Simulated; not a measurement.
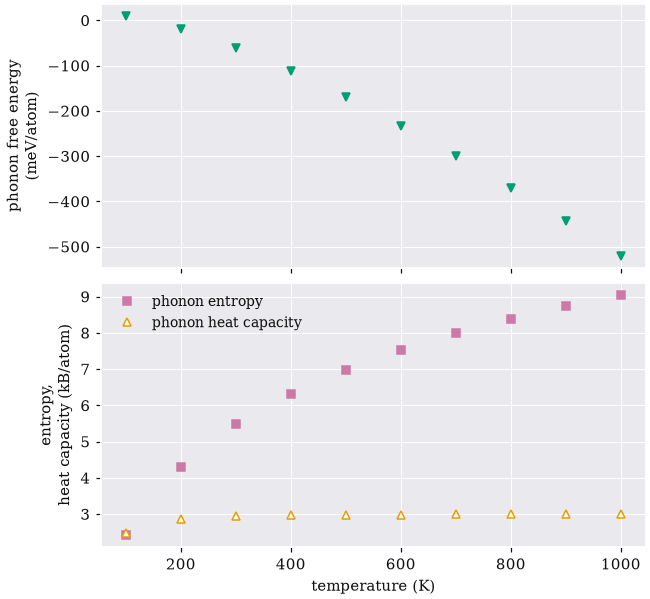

Figure. Phonon free energy, phonon entropy and phonon heat capacity against temperature for ThSb, space group P-6m2 (No. 187) (cell built by us, not taken from a database).

The phonon free energy falls from 10 meV/atom at temperature 100 K to −521 meV/atom at 1000 K. The phonon entropy rises from 2.420 kB/atom at temperature 100 K to 9.052 kB/atom at 1000 K. The phonon heat capacity rises from 2.486 kB/atom at temperature 100 K to 2.994 kB/atom at 1000 K. The zero point phonon energy is 18.8 meV/atom.

Method: plane-wave density functional theory, PAW datasets, Gaussian smearing 0.05 eV: harmonic lattice thermodynamics at fixed volume from displacements in the supercell given; kB is Boltzmann's constant. Level: PBEsol, no spin polarisation.

PAW set soft_2; wave cutoff 420 eV; k mesh of unit cell 8×8×8; supercell (2, 2, 2).

Cell as given: a = 4.174 Å, b = 4.174 Å, c = 4.143 Å, α = 90.00°, β = 90.00°, γ = 120.00°; 2 atoms.

Note: a metal or a gap under 0.1 eV, low and unstable modes depend on mesh and smearing.

Timing: the PBEsol phonon run behind this took 4 min on 4 threads (processor not recorded). The program was a development build.
